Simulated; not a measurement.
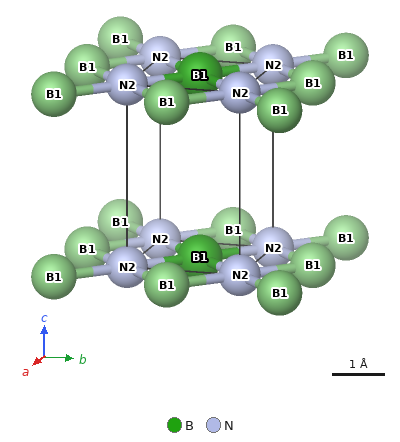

The structure as given in the input (ball-and-stick view of the cell of the calculation, seen slightly off an axis; neighbours outside the cell are drawn fainter; atoms are numbered from 1 in the order of the input). Near neighbours in the crystal (not all of them lie inside the picture): B has 4 N at 1.60 Å; N has 4 B at 1.60 Å.

**BN: a changed input and its effect**

System: BN (2 atoms in the cell).
Method of the first run: DFT r2SCAN, scalar-relativistic, plane waves, PAW, no spin polarisation.

The structure was made by swapping elements on the sites of another compound; it need not be a known phase. Text and figures count atoms from 1; the logs count them from 0 in places.

**Input, the first run**
```yaml
crystal:
  lattice:
    - [2.2670210446, 0.0, 0.0]
    - [0.0, 2.2670210446, 0.0]
    - [0.0, 0.0, 3.6268661441]
  atoms:
    - { symbol: B, position: [0.5, 0.5, 0.0] }
    - { symbol: "N", position: [0.0, 0.0, 0.0] }
basis:
  ecutwfc: 500
kpoints:
  mp_grid: { grid: [24, 24, 16] }
hamiltonian:
  xc: r2scan
scf:
  occupations: { method: gaussian, width: 0.1 }
output:
  forces: true
  stress: true
  eigenvalues: true
relax:
  adjacent_minimum: "off"
  f_tol: 0.01
  max_steps: 80
  cell: { stress_tol: 0.05 }
```

Launched with:
```bash
dft run input.yaml --threads 1 --pin off --max-ram 3072MiB --backend cpu --events-out ev --progress --plain --runs-dir out
```

Hardware: 1 thread of Arm Neoverse V2, 24 GiB of memory available, shared host.

**Output, shortened to warnings, some set-up lines, iterations and results (the first run)**
```
Basis set: ecut = 500 eV, 469 PW (Γ), exchange–correlation on 72×72×108 points (64 copies of the dense FFT grid, shifted against one another)
Symmetry: 16 space group operations
k-points: 819 of 9216
Initial density: superposition of atomic densities (neutral atoms: chi_scale 0, normalization atom), corrected by the library's trained network
[...]
SCF iter   1: F=—  HF=-540.010260 eV  |F-HF|=—  |Δ(HF+E_count)|=         —  Δρ=3.73e-2  dr2=2.58e-1  dr2_τ=3.08e-1  ethr=1.77e-3  ⟨swp⟩=4.7  Hψ=43734  notcnv=0
SCF iter   2: F=—  HF=-540.025848 eV  |F-HF|=—  |Δ(HF+E_count)|=   1.56e-2  Δρ=1.21e-2  dr2=2.30e-2  dr2_τ=5.71e-3  ethr=1.77e-3  ⟨swp⟩=2.5  Hψ=18793  notcnv=0
SCF iter   3: F=—  HF=-540.027921 eV  |F-HF|=—  |Δ(HF+E_count)|=   2.07e-3  Δρ=3.94e-3  dr2=1.98e-3  dr2_τ=8.67e-5  ethr=2.88e-4  ⟨swp⟩=2.8  Hψ=10609  notcnv=0
SCF iter   4: F=—  HF=-540.028416 eV  |F-HF|=—  |Δ(HF+E_count)|=   4.95e-4  Δρ=4.04e-4  dr2=1.57e-5  dr2_τ=2.48e-6  ethr=2.47e-5  ⟨swp⟩=2.3  Hψ=9304  notcnv=0
SCF iter   5: F=—  HF=-540.028422 eV  |F-HF|=—  |Δ(HF+E_count)|=   5.96e-6  Δρ=1.05e-4  dr2=7.23e-7  dr2_τ=5.70e-8  ethr=1.97e-7  ⟨swp⟩=2.5  Hψ=9806  notcnv=0
[... 26 lines ...]
SCF iter   2: F=—  HF=-540.028986 eV  |F-HF|=—  |Δ(HF+E_count)|=   3.33e-6  Δρ=4.75e-6  dr2=1.89e-9  dr2_τ=3.09e-10  ethr=5.77e-10  ⟨swp⟩=2.0  Hψ=9862  notcnv=0
SCF iter   3: F=—  HF=-540.028986 eV  |F-HF|=—  |Δ(HF+E_count)|=  1.14e-11  Δρ=1.83e-6  dr2=5.33e-10  dr2_τ=1.39e-10  ethr=2.36e-11  ⟨swp⟩=2.1  Hψ=9450  notcnv=0
SCF iter   4: F=-540.028986 eV  HF=-540.028986 eV  |F-HF|=4.55e-13  |Δ(HF+E_count)|=  1.21e-10  Δρ=9.29e-8  dr2=1.05e-12  dr2_τ=1.88e-12  ethr=1.00e-12  ⟨swp⟩=4.8  Hψ=30124  …
SCF 5 converged in 4 iterations: F = -540.028986 eV  dr2 = 1.05e-12
relax step   5: F+E_penalty+E_count = -540.02898562 eV  Δ(F+E_penalty+E_count) = -1.419e-4 eV  max|allowed force component| = 4.437e-31 eV/Å  Δτ_max = 0.0000 Å  P = -0.005 …
basis re-selected at this cell: Δ(F+E_penalty+E_count) = -1.419e-4 eV, ΔP = +0.003 GPa vs the last step (what re-selecting the basis moved, of the pressure what is left beyond the Pulay correction that the steps carried, after the strain that the cell walked since its last selection, with what the …
SCF converged after 4 iterations
Free energy (F): -540.028986 eV
Harris-Foulkes:  -540.028986 eV  (|F-HF|=4.55e-13)
Internal energy: -540.027238 eV  (E = F + TS)
E sigma→0 (E₀):  -540.028112 eV
Entropy (-TS):   -0.001748 eV (-0.874 meV/atom)
Fermi energy:    6.617914 eV
--- Per-component energies (eV) ---
  E_band       = -20.687474
  E_kinetic    = 181.049491
  E_local      = -384.516619  (includes V_loc(G=0)·N_el)
  E_nonlocal   = 56.086806
  E_hartree    = 133.665644
  E_xc         = -90.112960
  E_vxc        = -125.421542  (∫ρ·V_xc dr)
  E_paw        = -208.972785  (= ΣΔE_a)
  E_vpaw       = -22.595584  (= ΣTr[D̂ρ^β])
  E_aug_tail   = 0.000015  (compensation charges beyond the density's cutoff)
  E_vtau       = 7.378654  (kinetic-family band-sum trace: ∫τ·v_τ [+ j·A + Jᵃ·Aᵃ] dr)
  E_ewald      = -227.178823
  E_core_change = -0.048007  (= ΣΔE_core)
  E_smearing   = -0.001748  (= −TS)
  E_closure    = 0.000000  (closes the sum)
  Σ components = -540.028986   (vs F -540.028986, Δ=0.00e0)
--- Forces (eV/Å), atoms counted from 1 ---
  atom   1  B      0.00000000    -0.00000000    -0.00000000
  atom   2  N      0.00000000     0.00000000     0.00000000
  max |Σ_I F_I| component: 1.73e-31 eV/Å
--- Stress (GPa, compression-positive) ---
       -0.016280       0.000000       0.000000
        0.000000      -0.016280       0.000000
        0.000000       0.000000       0.017689
  P = ⅓ Tr σ = -0.0050 GPa (-0.050 kbar)
--- Relaxed structure (4 steps of the walk, 4 accepted, 1 SCFs on fresh bases) ---
  F+E_penalty+E_count = -540.02898562 eV   max|allowed force component| = 4.437e-31 eV/Å   (the final SCF, on the basis selected at the relaxed cell)
  cell:  # Å, volume = 19.0812 Å³
    - [2.2689536348309254, 0.0, 0.0]
    - [0.0, 2.2689536348309254, 0.0]
    - [0.0, 0.0, 3.706423363215643]
  atoms:
[...]
```

The input of the second run differs as follows (lines with − go, lines with + come):
```diff
-basis:
-  ecutwfc: 500
-  xc: r2scan
+  xc: pbesol
```

What does this change do to the results?

The total energies belong to different methods, so their difference says nothing on which is more stable or more accurate. The volume per atom goes from 9.54 to 9.43 Å³. The functional changes from r2SCAN to PBEsol. The SCF takes 33 iterations over all geometry steps against 26. On the same kind of shared host the second run took about 0.6 times as long.

**Output, shortened to warnings, some set-up lines, iterations and results (the second run)**
```
Basis set: ecut = 420 eV, 361 PW (Γ), exchange–correlation on 32×32×50 points (8 copies of the dense FFT grid, shifted against one another)
Symmetry: 16 space group operations
k-points: 819 of 9216
Initial density: superposition of atomic densities (neutral atoms: chi_scale 0, normalization atom), corrected by the library's trained network
[...]
SCF iter   1: F=—  HF=-530.036860 eV  |F-HF|=—  |Δ(HF+E_count)|=         —  Δρ=2.13e-2  dr2=7.45e-2  ethr=1.77e-3  ⟨swp⟩=4.2  Hψ=42130  notcnv=0
SCF iter   2: F=—  HF=-530.027622 eV  |F-HF|=—  |Δ(HF+E_count)|=   9.24e-3  Δρ=1.25e-2  dr2=2.81e-2  ethr=9.31e-4  ⟨swp⟩=1.0  Hψ=13104  notcnv=0
SCF iter   3: F=—  HF=-530.024282 eV  |F-HF|=—  |Δ(HF+E_count)|=   3.34e-3  Δρ=9.96e-4  dr2=2.31e-4  ethr=3.52e-4  ⟨swp⟩=2.8  Hψ=11815  notcnv=0
SCF iter   4: F=—  HF=-530.024471 eV  |F-HF|=—  |Δ(HF+E_count)|=   1.89e-4  Δρ=1.16e-4  dr2=1.91e-6  ethr=2.89e-6  ⟨swp⟩=2.7  Hψ=9759  notcnv=0
SCF iter   5: F=—  HF=-530.024511 eV  |F-HF|=—  |Δ(HF+E_count)|=   3.99e-5  Δρ=1.12e-5  dr2=9.22e-9  ethr=2.39e-8  ⟨swp⟩=2.8  Hψ=10106  notcnv=0
[... 37 lines ...]
SCF iter   2: F=—  HF=-530.024650 eV  |F-HF|=—  |Δ(HF+E_count)|=   3.72e-5  Δρ=6.89e-6  dr2=5.23e-9  ethr=4.70e-10  ⟨swp⟩=2.0  Hψ=9863  notcnv=0
SCF iter   3: F=—  HF=-530.024650 eV  |F-HF|=—  |Δ(HF+E_count)|=  9.33e-11  Δρ=2.06e-6  dr2=6.76e-10  ethr=6.54e-11  ⟨swp⟩=2.3  Hψ=9497  notcnv=0
SCF iter   4: F=-530.024650 eV  HF=-530.024650 eV  |F-HF|=2.84e-12  |Δ(HF+E_count)|=  7.99e-11  Δρ=2.28e-7  dr2=8.20e-12  ethr=1.00e-12  ⟨swp⟩=4.3  Hψ=28892  notcnv=0
SCF 7 converged in 4 iterations: F = -530.024650 eV  dr2 = 8.20e-12
relax step   7: F+E_penalty+E_count = -530.02464972 eV  Δ(F+E_penalty+E_count) = -3.995e-4 eV  max|allowed force component| = 1.454e-31 eV/Å  Δτ_max = 0.0000 Å  P = +0.005 …
basis re-selected at this cell: Δ(F+E_penalty+E_count) = -3.995e-4 eV, ΔP = +0.016 GPa vs the last step (what re-selecting the basis moved, of the pressure what is left beyond the Pulay correction that the steps carried, after the strain that the cell walked since its last selection, with what the …
SCF converged after 4 iterations
Free energy (F): -530.024650 eV
Harris-Foulkes:  -530.024650 eV  (|F-HF|=2.84e-12)
Internal energy: -530.022506 eV  (E = F + TS)
E sigma→0 (E₀):  -530.023578 eV
Entropy (-TS):   -0.002144 eV (-1.072 meV/atom)
Fermi energy:    6.629683 eV
--- Per-component energies (eV) ---
  E_band       = -16.257865
  E_kinetic    = 180.403788
  E_local      = -376.717616  (includes V_loc(G=0)·N_el)
  E_nonlocal   = 57.055750
  E_hartree    = 129.084581
  E_xc         = -90.703963
  E_vxc        = -113.101172  (∫ρ·V_xc dr)
  E_paw        = -198.061352  (= ΣΔE_a)
  E_vpaw       = -22.067810  (= ΣTr[D̂ρ^β])
  E_aug_tail   = 0.000092  (compensation charges beyond the density's cutoff)
  E_ewald      = -231.126596
  E_core_change = 0.042810  (= ΣΔE_core)
  E_smearing   = -0.002144  (= −TS)
  E_closure    = 0.000000  (closes the sum)
  Σ components = -530.024650   (vs F -530.024650, Δ=0.00e0)
--- Forces (eV/Å), atoms counted from 1 ---
  atom   1  B     -0.00000000    -0.00000000    -0.00000000
  atom   2  N     -0.00000000     0.00000000     0.00000000
  max |Σ_I F_I| component: 1.52e-31 eV/Å
--- Stress (GPa, compression-positive) ---
       -0.016404       0.000000       0.000000
        0.000000      -0.016404       0.000000
        0.000000       0.000000       0.046311
  P = ⅓ Tr σ = 0.0045 GPa (0.045 kbar)
--- Relaxed structure (5 steps of the walk, 5 accepted, 2 SCFs on fresh bases) ---
  F+E_penalty+E_count = -530.02464972 eV   max|allowed force component| = 1.454e-31 eV/Å   (the final SCF, on the basis selected at the relaxed cell)
  cell:  # Å, volume = 18.8574 Å³
    - [2.2685929003384584, 5.14594549646592e-36, 0.0]
    - [0.0, 2.2685929003384584, 0.0]
    - [0.0, 0.0, 3.6641085481666607]
  atoms:
    - { symbol: B, position: [0.5, 0.5, 0.0] }
    - { symbol: N, position: [3.8577842014082113e-36, 1.6851879912065438e-37, 0.0] }
```

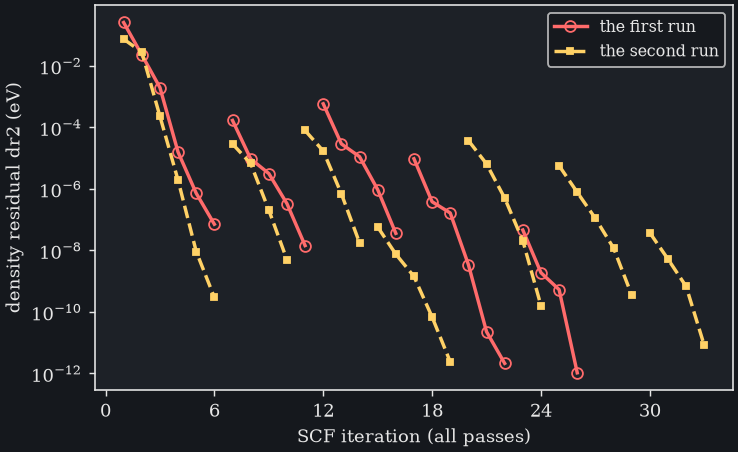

Convergence of the two runs: density residual dr2 against the SCF iteration. A break in a curve parts two SCF passes. The first run takes 26 iterations in all, and the second run takes 33.

**The two runs side by side**

```tsv
quantity	the first run	the second run
outcome	converged	converged
free energy per atom (eV)	−270.0145	−265.0123
energy per atom, smearing taken to zero (eV)	−270.0141	−265.0118
gap on the mesh (eV)	0.00	0.00
pressure (GPa)	0.00	0.00
volume per atom (Å³)	9.54	9.43
largest force (eV/Å)	0.000	0.000
SCF iterations	26	33
irreducible k-points	819	819
wall time (shared host)	90 s	54 s
```
